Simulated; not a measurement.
## Energy of RbLuSe$_{2}$ along an even scaling of the cell

System: RbLuSe$_{2}$ (R-3m, 4 atoms in the cell).
Method: DFT PBE, scalar-relativistic, plane waves, PAW, no spin polarisation.

The 8 runs differ only in the geometry, by an even scaling of the cell at fixed fractional positions. The structure was built on a prototype by a generator; it need not be a known phase.

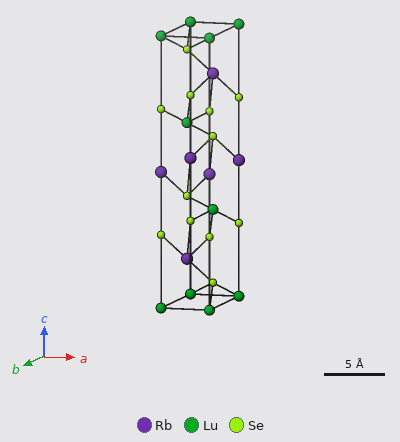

Figure 1. The structure of run 5 (ball-and-stick view of the cell 3 times as large as that of the calculation, set on its symmetry axes, seen at an oblique angle).

## Input of run 5
```yaml
crystal:
  lattice:
    - [2.0567749032, 1.187479544, 8.192408676]
    - [-2.0567749032, 1.187479544, 8.192408676]
    - [0.0, -2.374959088, 8.192408676]
  atoms:
    - { symbol: Rb, position: [0.5, 0.5, 0.5] }
    - { symbol: Lu, position: [0.0, 0.0, 0.0] }
    - { symbol: Se, position: [0.2691517632, 0.2691517632, 0.2691517632] }
    - { symbol: Se, position: [0.7308482368, 0.7308482368, 0.7308482368] }
basis:
  ecutwfc: 420
kpoints:
  mp_grid: { grid: [9, 9, 9] }
hamiltonian:
  xc: pbe
scf:
  occupations: { method: gaussian, width: 0.05 }
output:
  forces: true
  stress: true
  eigenvalues: true
```

Command:
```bash
dft run input.yaml --threads 4 --pin off --max-ram 10240MiB --backend cpu --events-out ev --progress --plain --runs-dir out
```

Run 2 differs from it as follows:
```diff
-    - [2.0567749032, 1.187479544, 8.192408676]
-    - [-2.0567749032, 1.187479544, 8.192408676]
-    - [0.0, -2.374959088, 8.192408676]
+    - [1.9931164606, 1.1507263251, 7.9388486114]
+    - [-1.9931164606, 1.1507263251, 7.9388486114]
+    - [0.0, -2.3014526501, 7.9388486114]
```

## Results, with one run withheld

| run | volume per atom (Å³) | free energy per atom, from the lowest run given (meV) | pressure (GPa) | gap on the mesh (eV) |
| --- | --- | --- | --- | --- |
| 1 | 26.412 | 73.82 | 7.36 | 1.58 |
| 2 | 27.312 | ? | ? | ? |
| 3 | 28.213 | 16.33 | 3.09 | 1.76 |
| 4 | 29.113 | 3.79 | 1.41 | 1.83 |
| 5 | 30.013 | 0.00 | −0.03 | 1.90 |
| 6 | 30.914 | 3.70 | −1.26 | 1.96 |
| 7 | 32.715 | 29.42 | −3.22 | 2.05 |
| 8 | 33.615 | 49.72 | −3.99 | 1.99 |

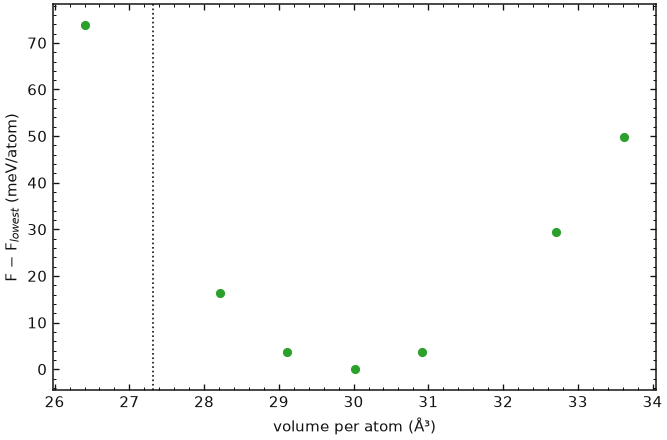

Figure 2. Free energy per atom of the runs given; the dotted line marks run 2.

Estimate the energy of run 2 from the others.

A cubic polynomial in V^(−2/3) (the Birch–Murnaghan form), fitted to the 7 runs given, misses them by at most 0.01 meV per atom. With x = V^(−2/3) − 0.10359 Å⁻², it reads F = 0.0033032 + 11.711 x + 8.7165e+05 x² + 6.6037e+05 x³ (meV per atom). At run 2 it gives 39.09 meV per atom, and the run itself gives 39.11. The slope of the fit gives a pressure −dF/dV of 5.06 GPa there, and the run prints 5.06 GPa. The fit has its minimum at 29.996 Å³ per atom, where V d²F/dV² gives 44.4 GPa. Cell shape and fractional positions are held, so this is the stiffness under even scaling; the relaxed bulk modulus wasn't computed. The gap on the mesh lies between 1.58 eV (run 1) and 2.05 eV (run 7); run 2 has 1.67 eV. These are gaps of this functional on this mesh, which can miss the band edges; they aren't the measured gap.

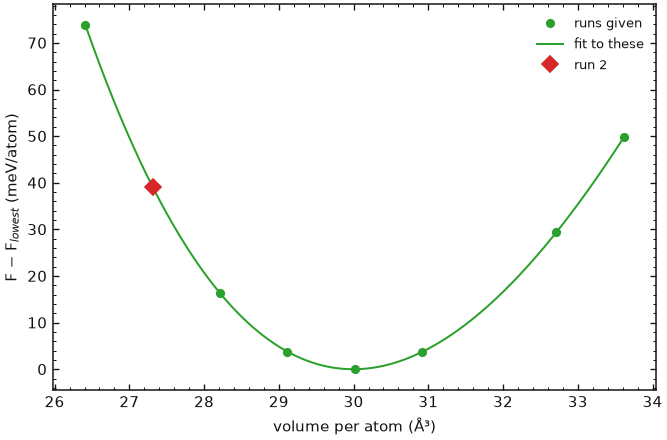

Figure 3. The fit and the withheld run.

## Output, shortened to warnings, some set-up lines, iterations and results (run 2)
```
Basis set: ecut = 420 eV, 2169 PW (Γ), FFT grids on a1−a3, a2−a3, a3, exchange–correlation on 54×54×120 points (8 copies of the dense FFT grid, shifted against one another)
Symmetry: 12 space group operations
k-points: 85 of 729
Initial density: superposition of atomic densities (neutral atoms: chi_scale 0, normalization atom), corrected by the library's trained network
[...]
SCF iter   1: F=—  HF=-28944.484588 eV  |F-HF|=—  |Δ(HF+E_count)|=         —  Δρ=7.87e-4  dr2=8.95e-4  ethr=1.77e-3  ⟨swp⟩=7.8  Hψ=15715  notcnv=0  defer=24
SCF iter   2: F=—  HF=-28944.483336 eV  |F-HF|=—  |Δ(HF+E_count)|=   1.25e-3  Δρ=4.38e-4  dr2=2.87e-4  ethr=1.36e-6  ⟨swp⟩=3.9  Hψ=10721  notcnv=0  defer=114
SCF iter   3: F=—  HF=-28944.483352 eV  |F-HF|=—  |Δ(HF+E_count)|=   1.59e-5  Δρ=1.43e-4  dr2=2.44e-5  ethr=4.35e-7  ⟨swp⟩=2.0  Hψ=5383  notcnv=0  defer=54
SCF iter   4: F=—  HF=-28944.483348 eV  |F-HF|=—  |Δ(HF+E_count)|=   3.75e-6  Δρ=9.41e-5  dr2=6.57e-6  ethr=3.69e-8  ⟨swp⟩=3.0  Hψ=7179  notcnv=0  defer=54
SCF iter   5: F=—  HF=-28944.483344 eV  |F-HF|=—  |Δ(HF+E_count)|=   3.47e-6  Δρ=5.33e-5  dr2=2.03e-6  ethr=9.96e-9  ⟨swp⟩=3.0  Hψ=7690  notcnv=0  defer=54
SCF iter   6: F=—  HF=-28944.483345 eV  |F-HF|=—  |Δ(HF+E_count)|=   1.81e-7  Δρ=1.90e-5  dr2=2.95e-7  ethr=3.08e-9  ⟨swp⟩=2.0  Hψ=6014  notcnv=0  defer=54
SCF iter   7: F=-28944.483345 eV  HF=-28944.483345 eV  |F-HF|=2.33e-9  |Δ(HF+E_count)|=   1.67e-7  Δρ=3.37e-6  dr2=1.82e-8  ethr=1.52e-10  ⟨swp⟩=10.8  Hψ=20807  notcnv=0
SCF 1 converged in 7 iterations: F = -28944.483345 eV  dr2 = 1.82e-8
SCF converged after 7 iterations
Free energy (F): -28944.483345 eV
Harris-Foulkes:  -28944.483345 eV  (|F-HF|=2.33e-9)
Internal energy: -28944.483345 eV  (E = F + TS)
E sigma→0 (E₀):  -28944.483345 eV
Fermi energy:    9.796941 eV
--- Per-component energies (eV) ---
  E_band       = -848.814274
  E_kinetic    = 855.886304
  E_local      = -15263.678894  (includes V_loc(G=0)·N_el)
  E_nonlocal   = -444.187808
  E_hartree    = 6922.113075
  E_xc         = -562.202517
  E_vxc        = -598.233856  (∫ρ·V_xc dr)
  E_paw        = -13812.994149  (= ΣΔE_a)
  E_vpaw       = 757.167506  (= ΣTr[D̂ρ^β])
  E_aug_tail   = -0.001137  (compensation charges beyond the density's cutoff)
  E_ewald      = -6639.418220
  E_smearing   = -0.000000  (= −TS)
  E_closure    = -0.000000  (closes the sum)
  Σ components = -28944.483345   (vs F -28944.483345, Δ=0.00e0)
--- Forces (eV/Å), atoms counted from 1 ---
  atom   1  Rb     0.00000000     0.00000000    -0.00000000
  atom   2  Lu    -0.00000000     0.00000000     0.00000000
  atom   3  Se     0.00000000    -0.00000000    -0.47942204
  atom   4  Se     0.00000000     0.00000000     0.47942204
  max |Σ_I F_I| component: 1.45e-19 eV/Å
--- Stress (GPa, compression-positive) ---
        5.735476       0.000000       0.000000
        0.000000       5.735476      -0.000000
        0.000000      -0.000000       3.708671
  P = ⅓ Tr σ = 5.0599 GPa (50.599 kbar)
```

Cost: 8 timed runs behind this (PBE single point; inputs of 4 atoms) needed 5.3 to 8.2 s of wall time each (median 6.3 s), on 4 threads of Intel Xeon Platinum 8259CL (Skylake/Cascade Lake). The hosts were shared, and the program was a development build.
